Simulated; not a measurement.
Start from this file.

```
CELL_PARAMETERS angstrom
3.58500 0.00000 0.00000
-1.79250 3.10470 0.00000
0.00000 0.00000 15.03500
ATOMIC_POSITIONS crystal
Ga 0.33333 0.66667 0.16908
Ga 0.66667 0.33333 0.66908
Ga 0.33333 0.66667 0.33092
Ga 0.66667 0.33333 0.83092
S 0.33333 0.66667 0.59716
S 0.66667 0.33333 0.09716
S 0.33333 0.66667 0.90284
S 0.66667 0.33333 0.40284
```

**What does this file describe?**

Chemical formula GaS. Space group: P6_3/mmc (No. 194). Lattice: primitive hexagonal. Cell content 4 Ga, 4 S; Z = 4. About every Ga there are three S and one Ga in a distorted tetrahedral arrangement (2.34 Å to S, 2.43 Å to Ga). S is coordinated by three Ga in a trigonal pyramidal arrangement at 2.34 Å. The contacts within bonding distance build GaS layers parallel to (001).

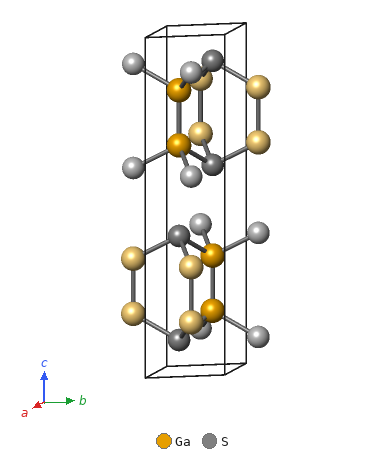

This ball-and-stick model is shown slightly off an axis. The conventional unit cell is drawn as a box. The first bonded neighbours in the surrounding cells are also shown, in fainter colours. Colours: gallium orange, sulfur grey.

Provenance: a structure as deposited in the Crystallography Open Database. The cell was then strained or its atoms displaced on purpose. The atoms were relaxed in a fixed cell with DFT, PBE, plane-wave PAW, scalar-relativistic, frozen cores.

The run behind this (8 atoms in its input) needed 2.1 min of wall time on one thread of Intel Xeon at 2.5 GHz (Skylake/Cascade Lake), with a peak memory of 0.63 GiB. Command: `dft run input.yaml --threads 1 --pin off --max-ram 3072MiB --backend cpu --events-out ev --progress --plain --runs-dir out`. The host was shared, and the program was a development build.
